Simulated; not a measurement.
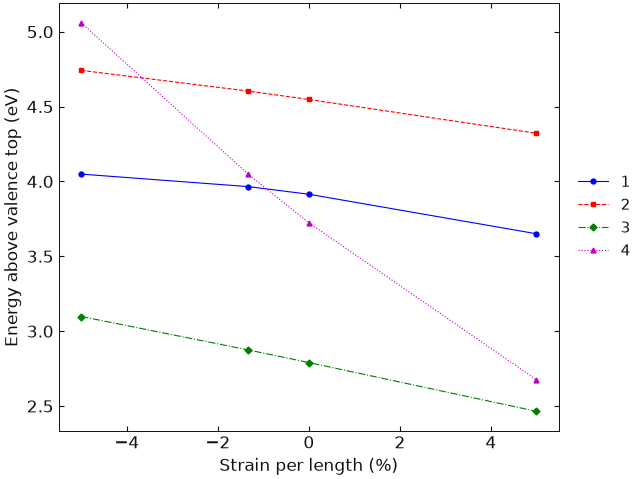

Lowest conduction level at each named k point, counted from the valence-band top at Γ. The names follow the standardised cell of this lattice; in reduced coordinates of the cell that was run, X is (0.5, 0, 0.5), U is (0.625, 0.25, 0.625) and L is (0.5, 0.5, 0.5). The curves are numbered.

System: rocksalt MgS, space group Fm-3m (No. 225), 2 atoms in the primitive cell, relaxed with r2SCAN; unstrained, cubic a = 5.203 Å. All lengths are scaled by the strain listed; symmetry fixes the atoms. Points keep the names and reduced coordinates of the unstrained primitive cell. Method: PBE, built-in PAW set, no spin polarisation, no spin-orbit coupling, 8×8×8 k mesh, 420 eV cutoff, Fermi-Dirac smearing of 0.02 eV.

> Which curve belongs to which k point: L, U, X and Γ?

1 is U; 2 is L; 3 is X; 4 is Γ. X falls by 0.64 eV, Γ falls by 2.38 eV, U falls by 0.40 eV and L falls by 0.42 eV.

> Which of these conduction levels is lowest, and does that change?

The lowest is the one at X, over the whole range, so among these points the gap stays indirect.

LDA, GGA and most meta-GGA functionals understate gaps.

Run times: 4 timed runs behind this (PBE single point; inputs of 2 atoms) needed 0.46 to 0.62 s of wall time each, on 4 threads of Arm Neoverse V1 (where recorded). Some hosts were shared, so the times are rough. The program was a development build.
